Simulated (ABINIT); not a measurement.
# Run report: TaN, geometry relaxation (part 1 of 2)

- system: TaN (Pm-3m, 2 atoms in the cell)
- method: Kohn-Sham DFT of a periodic cell, LDA, PseudoDojo NC SR LDA v0.4.1 standard, no spin polarisation (ABINIT 10.8.3)

The structure was built on a prototype by a generator; it need not be a known phase.

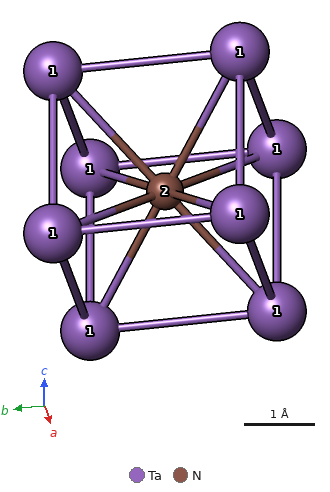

Fig. 1: The structure as given in the input (ball-and-stick view of the cell of the calculation, seen at an oblique angle; atoms are numbered from 1 in the order of the input). An atom can appear more than once, as a periodic image. Near neighbours in the periodic cell (some may lie outside the picture): Ta has 8 N at 2.37 Å and 6 Ta at 2.73 Å; N has 8 Ta at 2.37 Å.

Input:
```
# Pseudopotentials
pp_dirpath "./"
pseudos "Ta.upf, N.upf"

# Structure
acell 2.73230769 2.73230769 2.73230769 Angstrom
rprim
     1.0000000000     0.0000000000     0.0000000000
     0.0000000000     1.0000000000     0.0000000000
     0.0000000000     0.0000000000     1.0000000000
ntypat 2
znucl 73 7
natom 2
typat 1 2
chkprim 0
chksymtnons 0
tolsym 1.0e-6
xred
            0.0            0.0            0.0
            1/2            1/2            1/2

# Plane-wave basis
ecut 42.0
ecutsm 0.5

# k points
kptopt 1
ngkpt 8 8 8
nshiftk 1
shiftk 0.0 0.0 0.0

# Exchange and correlation
ixc 7

# Bands and occupations
nband 13
occopt 3
tsmear 0.05 eV

# SCF cycle
nstep 80
tolvrs 1.0e-12

# Output
iomode 3
prteig 0
prtebands 0
prtwf 0
prtden 0

# Relaxation
ionmov 2
optcell 2
ntime 50
tolmxf 2.0e-5
dilatmx 1.08
```

Machine: 1 thread of Intel Xeon @ 2.50GHz (Skylake/Cascade Lake), 32 GiB of memory available, shared host.

Launched with:
```bash
abinit run.abi > log 2>&1
```

Output:
```
.Version 10.8.3 of ABINIT
 Symmetries : space group Pm -3 m (#221); Bravais cP (primitive cubic)
================================================================================
 Values of the parameters that define the memory need of the present run
     intxc =       0    ionmov =       2      iscf =       7    lmnmax =       8
     lnmax =       8     mgfft =      36  mpssoang =       4    mqgrid =    3001
     natom =       2  nloc_mem =       1    nspden =       1   nspinor =       1
    nsppol =       1      nsym =      48    n1xccc =    2501    ntypat =       2
    occopt =       3   xclevel =       1
       mpw =        2284          nfft =       46656          nkpt =          35
================================================================================
================================================================================

--------------------------------------------------------------------------------
------------- Echo of variables that govern the present computation ------------
--------------------------------------------------------------------------------
 -outvars: echo values of preprocessed input variables --------
            acell      5.1633132258E+00  5.1633132258E+00  5.1633132258E+00 Bohr
              amu      1.80947900E+02  1.40067400E+01
          chkprim           0
      chksymtnons           0
          dilatmx      1.08000000E+00
             ecut      4.20000000E+01 Hartree
           ecutsm      5.00000000E-01 Hartree
           ionmov           2
              ixc           7
         kptrlatt        8    0    0      0    8    0      0    0    8
          kptrlen      4.13065058E+01
            natom           2
            nband          13
            ngfft          36      36      36
             nkpt          35
            nstep          80
             nsym          48
            ntime          50
           ntypat           2
           occopt           3
          optcell           2
           prtden           0
        prtebands           0
           prteig           0
            prtwf           0
          spgroup         221
           tolmxf      2.00000000E-05
           tolsym      1.00000000E-06
           tolvrs      1.00000000E-12
           tsmear      1.83746611E-03 Hartree
            typat      1  2
           xangst      0.0000000000E+00  0.0000000000E+00  0.0000000000E+00
                       1.3661538450E+00  1.3661538450E+00  1.3661538450E+00
            xcart      0.0000000000E+00  0.0000000000E+00  0.0000000000E+00
                       2.5816566129E+00  2.5816566129E+00  2.5816566129E+00
             xred      0.0000000000E+00  0.0000000000E+00  0.0000000000E+00
                       5.0000000000E-01  5.0000000000E-01  5.0000000000E-01
            znucl       73.00000    7.00000

================================================================================

 chkinp: Checking input parameters for consistency.

================================================================================
== DATASET  1 ==================================================================

--- !DatasetInfo
iteration_state: {dtset: 1, }
dimensions: {natom: 2, nkpt: 35, mband: 13, nsppol: 1, nspinor: 1, nspden: 1, mpw: 2284, }
cutoff_energies: {ecut:  42.0, pawecutdg:  -1.0, }
electrons: {nelect:   1.80000000E+01, charge:   0.00000000E+00, occopt:   3.00000000E+00, tsmear:   1.83746611E-03, }
meta: {optdriver: 0, ionmov: 2, optcell: 2, iscf: 7, paral_kgb: 0, }
...

 Exchange-correlation functional for the present dataset will be:
  LDA: Perdew-Wang 92 LSD fit to Ceperley-Alder data - ixc=7
  J.P.Perdew and Y.Wang, PRB 45, 13244 (1992)

 Real(R)+Recip(G) space primitive vectors, cartesian coordinates (Bohr,Bohr^-1):
 R(1)=  5.1633132  0.0000000  0.0000000  G(1)=  0.1936741  0.0000000  0.0000000
 R(2)=  0.0000000  5.1633132  0.0000000  G(2)=  0.0000000  0.1936741  0.0000000
 R(3)=  0.0000000  0.0000000  5.1633132  G(3)=  0.0000000  0.0000000  0.1936741
 Unit cell volume ucvol=  1.3765292E+02 bohr^3
 Angles (23,13,12)=  9.00000000E+01  9.00000000E+01  9.00000000E+01 degrees

 getcut: wavevector=  0.0000  0.0000  0.0000  ngfft=  36  36  36
         ecut(hartree)=     48.989   => boxcut(ratio)=   2.21289

 getcut : COMMENT -
  Note that boxcut > 2.2 ; recall that boxcut=Gcut(box)/Gcut(sphere) = 2
  is sufficient for exact treatment of convolution.
  Such a large boxcut is a waste : you could raise ecut
  e.g. ecut=   59.973282 Hartrees makes boxcut=2

--- Pseudopotential description ------------------------------------------------
- pspini: atom type   1  psp file is ./Ta.upf
  73.00000  13.00000  180309                  znucl, zion, pspdat
12 -1012 3 -1 1432                            pspcod,pspxc,lmax,lloc,mmax
     nproj     2     2     2     2

- pspini: atom type   2  psp file is ./N.upf
   7.00000   5.00000  180309                  znucl, zion, pspdat
12 -1012 1 -1 1058                            pspcod,pspxc,lmax,lloc,mmax
     nproj     2     2     0     0

   4.85291436E+02                                ecore*ucvol(ha*bohr**3)
--------------------------------------------------------------------------------

================================================================================

=== [ionmov= 2] Broyden-Fletcher-Goldfarb-Shanno method (forces)
================================================================================

--- Iteration: ( 1/50) Internal Cycle: (1/1)
--------------------------------------------------------------------------------

---SELF-CONSISTENT-FIELD CONVERGENCE--------------------------------------------

--- !BeginCycle
iteration_state: {dtset: 1, itime: 1, icycle: 1, }
solver: {iscf: 7, nstep: 80, nline: 4, wfoptalg: 0, }
tolerances: {tolvrs: 1.00E-12, }
...

     iter   Etot(hartree)      deltaE(h)  residm     vres2
 ETOT  1  -75.435906829983    -7.544E+01 1.534E-01 6.570E+02
 ETOT  2  -75.302797750134     1.331E-01 1.170E-01 1.549E+03
 ETOT  3  -75.569950229449    -2.672E-01 4.923E-02 8.755E+00
 ETOT  4  -75.571528714620    -1.578E-03 2.848E-03 5.999E-02
 ETOT  5  -75.571533282604    -4.568E-06 1.155E-03 7.815E-02
 ETOT  6  -75.571542546439    -9.264E-06 6.110E-04 7.278E-04
 ETOT  7  -75.571542726292    -1.799E-07 3.860E-05 7.582E-06
 ETOT  8  -75.571542727649    -1.357E-09 1.145E-04 2.793E-08
 ETOT  9  -75.571542727657    -7.645E-12 2.264E-05 5.448E-10
 ETOT 10  -75.571542727658    -1.108E-12 3.062E-05 4.636E-12
 ETOT 11  -75.571542727657     1.094E-12 1.472E-05 1.134E-13

 At SCF step   11       vres2   =  1.13E-13 < tolvrs=  1.00E-12 =>converged.

 Cartesian components of stress tensor (hartree/bohr^3)
  sigma(1 1)=  4.15640666E-04  sigma(3 2)=  0.00000000E+00
  sigma(2 2)=  4.15640666E-04  sigma(3 1)=  0.00000000E+00
  sigma(3 3)=  4.15640666E-04  sigma(2 1)=  0.00000000E+00

--- !ResultsGS
iteration_state: {dtset: 1, itime: 1, icycle: 1, }
comment   : Summary of ground state results
lattice_vectors:
- [  5.1633132,   0.0000000,   0.0000000, ]
- [  0.0000000,   5.1633132,   0.0000000, ]
- [  0.0000000,   0.0000000,   5.1633132, ]
lattice_lengths: [   5.16331,    5.16331,    5.16331, ]
lattice_angles: [ 90.000,  90.000,  90.000, ] # degrees, (23, 13, 12)
lattice_volume:   1.3765292E+02
convergence: {deltae:  1.094E-12, res2:  1.134E-13, residm:  1.472E-05, diffor: null, }
etotal    :  -7.55715427E+01
entropy   :   0.00000000E+00
fermie    :   5.92615211E-01
cartesian_stress_tensor: # hartree/bohr^3
- [  4.15640666E-04,   0.00000000E+00,   0.00000000E+00, ]
- [  0.00000000E+00,   4.15640666E-04,   0.00000000E+00, ]
- [  0.00000000E+00,   0.00000000E+00,   4.15640666E-04, ]
pressure_GPa:  -1.2229E+01
xred      :
- [  0.0000E+00,   0.0000E+00,   0.0000E+00, Ta]
- [  5.0000E-01,   5.0000E-01,   5.0000E-01,  N]
cartesian_forces: # hartree/bohr
- [ -0.00000000E+00,  -0.00000000E+00,  -0.00000000E+00, ]
- [ -0.00000000E+00,  -0.00000000E+00,  -0.00000000E+00, ]
force_length_stats: {min:   0.00000000E+00, max:   0.00000000E+00, mean:   0.00000000E+00, }
...

 Integrated electronic density in atomic spheres:
 ------------------------------------------------
 Atom  Sphere_radius  Integrated_density
    1        2.00000          9.34295994
    2        2.00000          5.14698924

---OUTPUT-----------------------------------------------------------------------

 Cartesian coordinates (xcart) [bohr]
  0.00000000000000E+00  0.00000000000000E+00  0.00000000000000E+00
  2.58165661290587E+00  2.58165661290587E+00  2.58165661290587E+00
 Reduced coordinates (xred)
  0.00000000000000E+00  0.00000000000000E+00  0.00000000000000E+00
  5.00000000000000E-01  5.00000000000000E-01  5.00000000000000E-01
 Cartesian forces (fcart) [Ha/bohr]; max,rms= 0.00000E+00 0.00000E+00 (free atoms)
 -0.00000000000000E+00 -0.00000000000000E+00 -0.00000000000000E+00
 -0.00000000000000E+00 -0.00000000000000E+00 -0.00000000000000E+00
 Gradient of E wrt nuclear positions in reduced coordinates (gred)
  0.00000000000000E+00  0.00000000000000E+00  0.00000000000000E+00
  0.00000000000000E+00  0.00000000000000E+00  0.00000000000000E+00
 Scale of Primitive Cell (acell) [bohr]
  5.16331322581174E+00  5.16331322581174E+00  5.16331322581174E+00
 Real space primitive translations (rprimd) [bohr]
  5.16331322581174E+00  0.00000000000000E+00  0.00000000000000E+00
  0.00000000000000E+00  5.16331322581174E+00  0.00000000000000E+00
  0.00000000000000E+00  0.00000000000000E+00  5.16331322581174E+00
 Unitary Cell Volume (ucvol) [Bohr^3]=  1.37652915843053E+02
 Angles (23,13,12)= [degrees]
  9.00000000000000E+01  9.00000000000000E+01  9.00000000000000E+01
 Lengths [Bohr]
  5.16331322581174E+00  5.16331322581174E+00  5.16331322581174E+00
 Stress tensor in cartesian coordinates (strten) [Ha/bohr^3]
  4.15640666214481E-04  0.00000000000000E+00  0.00000000000000E+00
  0.00000000000000E+00  4.15640666214478E-04  0.00000000000000E+00
  0.00000000000000E+00  0.00000000000000E+00  4.15640666214471E-04
 Total energy (etotal) [Ha]= -7.55715427276566E+01

--- Iteration: ( 2/50) Internal Cycle: (1/1)
--------------------------------------------------------------------------------

---SELF-CONSISTENT-FIELD CONVERGENCE--------------------------------------------

--- !BeginCycle
iteration_state: {dtset: 1, itime: 2, icycle: 1, }
solver: {iscf: 7, nstep: 80, nline: 4, wfoptalg: 0, }
tolerances: {tolvrs: 1.00E-12, }
...

     iter   Etot(hartree)      deltaE(h)  residm     vres2
 ETOT  1  -75.570778944543    -7.557E+01 6.292E-05 1.826E+01
 ETOT  2  -75.572039502677    -1.261E-03 5.665E-05 3.965E+00
 ETOT  3  -75.572192668413    -1.532E-04 5.329E-05 2.556E+00
 ETOT  4  -75.572636201269    -4.435E-04 7.409E-05 1.566E-03
 ETOT  5  -75.572636536208    -3.349E-07 2.867E-05 5.261E-06
 ETOT  6  -75.572636537188    -9.800E-10 8.203E-05 6.697E-09
 ETOT  7  -75.572636537195    -6.622E-12 3.157E-05 3.011E-10
 ETOT  8  -75.572636537194     2.416E-13 9.040E-05 3.024E-12
 ETOT  9  -75.572636537192     2.345E-12 3.336E-05 7.269E-16

 At SCF step    9       vres2   =  7.27E-16 < tolvrs=  1.00E-12 =>converged.

 Cartesian components of stress tensor (hartree/bohr^3)
  sigma(1 1)=  1.00170937E-06  sigma(3 2)=  0.00000000E+00
  sigma(2 2)=  1.00170937E-06  sigma(3 1)=  0.00000000E+00
  sigma(3 3)=  1.00170937E-06  sigma(2 1)=  0.00000000E+00
```
